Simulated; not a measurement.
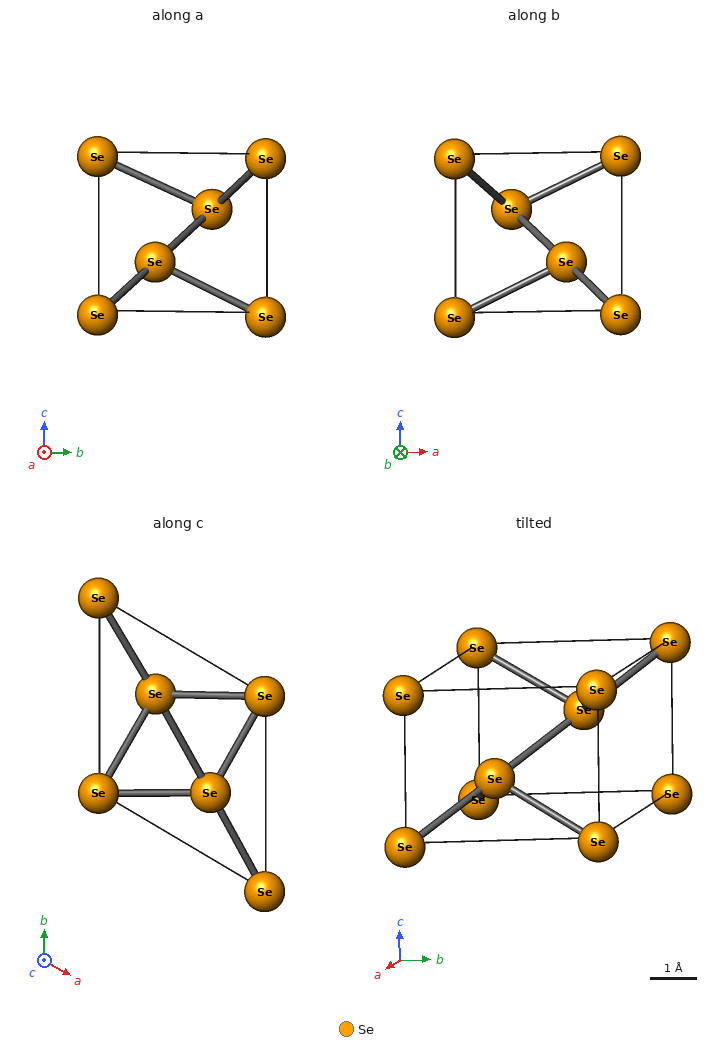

The crystal in a ball-and-stick representation, seen along the a axis, along the b axis, along the c axis and slightly off an axis. Atoms at the boundary of the unit cell (the box) are drawn once for each face, edge or corner they touch.

Lattice parameters: a = 4.246 Å, b = 4.295 Å, c = 3.488 Å, α = 91.42°, β = 88.44°, γ = 120.64°. Put a along x and b in the xy plane.

> Give the structure in the form of a POSCAR file, with free fractional coordinates to two decimals.

```
Se
1.0
     4.246    0.000    0.000
    -2.189    3.696    0.000
     0.095   -0.044    3.486
Se
3
Direct
  0.34 0.67 0.65
  0.67 0.33 0.31
  0.99 0.99 0.97
```

The structure comes from a generated cell, made by putting these elements into a known structure type (the compound may or may not exist in this form), with the atoms shaken. The atoms were relaxed in a fixed cell with DFT, PAW plane waves, LDA.

At this level of theory the cell isn't at rest (compressed, at 8 GPa), so its distances can differ from those at equilibrium, the more so the softer the solid.

Timing: the run behind this (3 atoms in its input) needed 54 s (wall time) on 2 threads (processor not recorded). The command was `dft run input.yaml --threads 2 --pin off --max-ram 3584MiB --backend cpu --events-out ev --progress --plain --runs-dir out`. The program was a development build.
